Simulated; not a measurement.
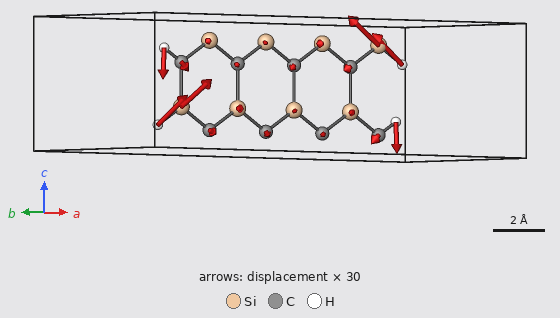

A relaxation of a wire of composition Si₂HC₂. The starting structure is drawn; red arrows show the displacements (the part carried along by the change of the cell is left out), 30 times their true length.

The picture is a ball-and-stick view of the cell of the calculation, with the vacuum cut short, seen from a free direction.

Case: armchair ribbon, 8 formula units a period, edges capped with H.

All numbers below come from DFT PBE, scalar-relativistic, plane waves, PAW.

Input
```yaml
crystal:
  lattice:
    - [22.4, 0.0, 0.0]
    - [0.0, 9.3, 0.0]
    - [0.0, 0.0, 5.363467103]
  atoms:
    - { symbol: Si, position: [0.6728012933, 0.5, 0.3333333333] }
    - { symbol: Si, position: [0.7419218106, 0.5, 0.8333333333] }
    - { symbol: Si, position: [0.5345602587, 0.5, 0.3333333333] }
    - { symbol: Si, position: [0.603680776, 0.5, 0.8333333333] }
    - { symbol: Si, position: [0.396319224, 0.5, 0.3333333333] }
    - { symbol: Si, position: [0.4654397413, 0.5, 0.8333333333] }
    - { symbol: Si, position: [0.2580781894, 0.5, 0.3333333333] }
    - { symbol: Si, position: [0.3271987067, 0.5, 0.8333333333] }
    - { symbol: C, position: [0.7419218106, 0.5, 0.1666666667] }
    - { symbol: C, position: [0.603680776, 0.5, 0.1666666667] }
    - { symbol: C, position: [0.6728012933, 0.5, 0.6666666667] }
    - { symbol: C, position: [0.4654397413, 0.5, 0.1666666667] }
    - { symbol: C, position: [0.5345602587, 0.5, 0.6666666667] }
    - { symbol: C, position: [0.3271987067, 0.5, 0.1666666667] }
    - { symbol: C, position: [0.396319224, 0.5, 0.6666666667] }
    - { symbol: C, position: [0.2580781894, 0.5, 0.6666666667] }
    - { symbol: H, position: [0.7995279647, 0.5, 0.6944306449] }
    - { symbol: H, position: [0.2004720353, 0.5, 0.1944306449] }
    - { symbol: H, position: [0.7840632253, 0.5, 0.2682800428] }
    - { symbol: H, position: [0.2159367747, 0.5, 0.7682800428] }
basis:
  ecutwfc: 420
kpoints:
  mp_grid: { grid: [1, 1, 6] }
hamiltonian:
  xc: pbe
scf:
  occupations: { method: gaussian, width: 0.05 }
output:
  forces: true
  stress: true
  eigenvalues: true
  populations: true
  write_density: true
  write_potential: true
  elf: true
  volumetric_format: npy
relax:
  adjacent_minimum: "off"
  f_tol: 0.02
  max_steps: 45
  cell: { fix: [a, b, alpha, beta, gamma], stress_tol: 0.03 }
```

Run as
```bash
dft run input.yaml --threads 4 --pin off --max-ram 11264MiB --backend cpu --events-out ev --progress --plain --runs-dir out
```

> What happened in the run?

After 3 accepted moves (4 points after the start) the energy has fallen by 90.4 meV per cell of the calculation. The largest force component goes from 1.2 to 0.0056 eV/Å. The SCF was repeated once at an unchanged geometry on a basis and grid sized afresh for the cell, which shifted the energy by 1.7 meV per cell of the calculation at most. The largest moves relative to the structure's centre, 0.069 Å, are those of Si2, Si7, H17 and H18. By element the largest moves are H 0.069 Å, Si 0.068 Å, C 0.019 Å. Along the periodic axis the drawn cell goes c 5.363 → 5.385 Å (+0.4 %). Near-neighbour distances that change, for instance: Si2–C9 1.788 → 1.745 Å, Si1–C9 1.788 → 1.776 Å, Si1–C10 1.788 → 1.793 Å. Among the angles between lasting bonds that change: C14–Si7–C16 120.0° → 123.4°, Si5–C14–Si7 120.0° → 117.7°, C14–Si7–H18 120.0° → 118.0°.

Timing: the PBE cell relaxation behind this (20 atoms in its input) took 62 s of wall time on 4 threads of Arm Neoverse V1, with a peak memory of 1.4 GiB. The host was shared, and the program was a development build.
